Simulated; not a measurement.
System: MgTe, space group P6_3mc (No. 186) (cell built by us, not taken from a database).

Structure:
```yaml
crystal:
  lattice:
    - [4.44031, 0.00000, 0.00000]
    - [-2.22015, 3.84542, 0.00000]
    - [0.00000, 0.00000, 7.63630]
  atoms:
    - { symbol: Mg, position: [0.33333, 0.66667, 0.00469] }
    - { symbol: Mg, position: [0.66667, 0.33333, 0.50469] }
    - { symbol: Te, position: [0.33333, 0.66667, 0.37031] }
    - { symbol: Te, position: [0.66667, 0.33333, 0.87031] }
```

Computed with an electronic-structure code: Born effective charges by linear response at the zone centre, in units of the proton charge, Cartesian axes of the given cell; DFT, r2SCAN, plane waves, PAW. Level: r2SCAN, no spin polarisation.

periodic directions 3; potentials PAW; wave cutoff 500 eV; k mesh 6×6×4.

Predict the mean Born effective charge of each atom. The cases: Mg 1; Mg 2; Te 1; Te 2.

All are equal in size, 1.89 e, and the charges add up to 0.00 e. Mg 1, Mg 2, Te 1 and Te 2 are equally anisotropic; for Mg 1: its diagonal components run from 1.83 to 2.00 e.

| atom | mean Born effective charge (e) | Born charge xx (e) | Born charge zz (e) |
| --- | --- | --- | --- |
| Mg 1 | 1.89 | 1.833 | 2.003 |
| Mg 2 | 1.89 | 1.833 | 2.003 |
| Te 1 | −1.89 | −1.833 | −2.003 |
| Te 2 | −1.89 | −1.833 | −2.003 |

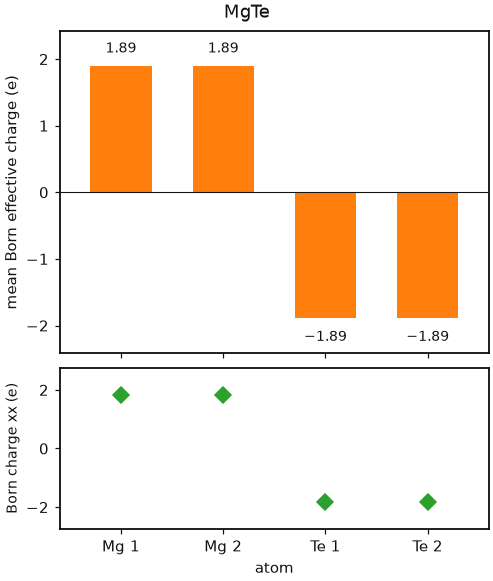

Time and hardware: the run behind this (4 atoms in its input) took 3.3 min of wall time on 2 threads of AMD EPYC 7R13 (Zen 3), with a peak memory of 2.1 GiB. Command: `dft run input.yaml --threads 2 --pin off --max-ram 29491MiB --backend cpu --events-out ev --progress --plain --runs-dir out`. The host was shared, and the program was a development build.
